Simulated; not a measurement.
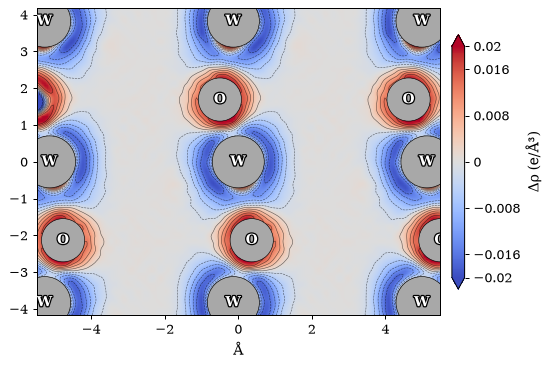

WO3. Difference of the valence pseudo-densities of two functionals at the same geometry, on the (100) plane of the calculation cell: r2SCAN less PBE.

Both computed with an electronic-structure code (plane waves, PAW), on the same k-point mesh. Grey discs cover the atomic cores.

```yaml
crystal:
  lattice:
    - [5.26100, 0.00000, 0.00000]
    - [0.00000, 5.12800, 0.00000]
    - [-0.27365, 0.00000, 7.64510]
  atoms:
    - { symbol: W, position: [0.25497, 0.26304, 0.28627] }
    - { symbol: W, position: [0.74503, 0.76304, 0.21373] }
    - { symbol: W, position: [0.74503, 0.73696, 0.71373] }
    - { symbol: W, position: [0.25497, 0.23696, 0.78627] }
    - { symbol: O, position: [0.95841, 0.04434, 0.20827] }
    - { symbol: O, position: [0.04159, 0.54434, 0.29173] }
    - { symbol: O, position: [0.04159, 0.95566, 0.79173] }
    - { symbol: O, position: [0.95841, 0.45566, 0.70827] }
    - { symbol: O, position: [0.44943, 0.95420, 0.20838] }
    - { symbol: O, position: [0.55057, 0.45420, 0.29162] }
    - { symbol: O, position: [0.55057, 0.04580, 0.79162] }
    - { symbol: O, position: [0.44943, 0.54580, 0.70838] }
    - { symbol: O, position: [0.25187, 0.33430, 0.00768] }
    - { symbol: O, position: [0.74813, 0.83430, 0.49232] }
    - { symbol: O, position: [0.74813, 0.66570, 0.99232] }
    - { symbol: O, position: [0.25187, 0.16570, 0.50768] }
```

> Where does the change of functional move the electrons?

Against PBE, r2SCAN gives less density around W (−0.007 e/Å³ on average at 1.1 Å from the nucleus) and more density around O (+0.012 e/Å³ on average at 0.7 Å from the nucleus).

Of two timed runs behind this (inputs of 16 atoms), the shorter needed 31 s of wall time and the longer 56 s, on one thread of Arm Neoverse V2. Launch command: `dft run input.yaml --threads 1 --pin off --max-ram 3072MiB --backend cpu --events-out ev --progress --plain --runs-dir out`. The hosts were shared with other jobs. The program was a development build.
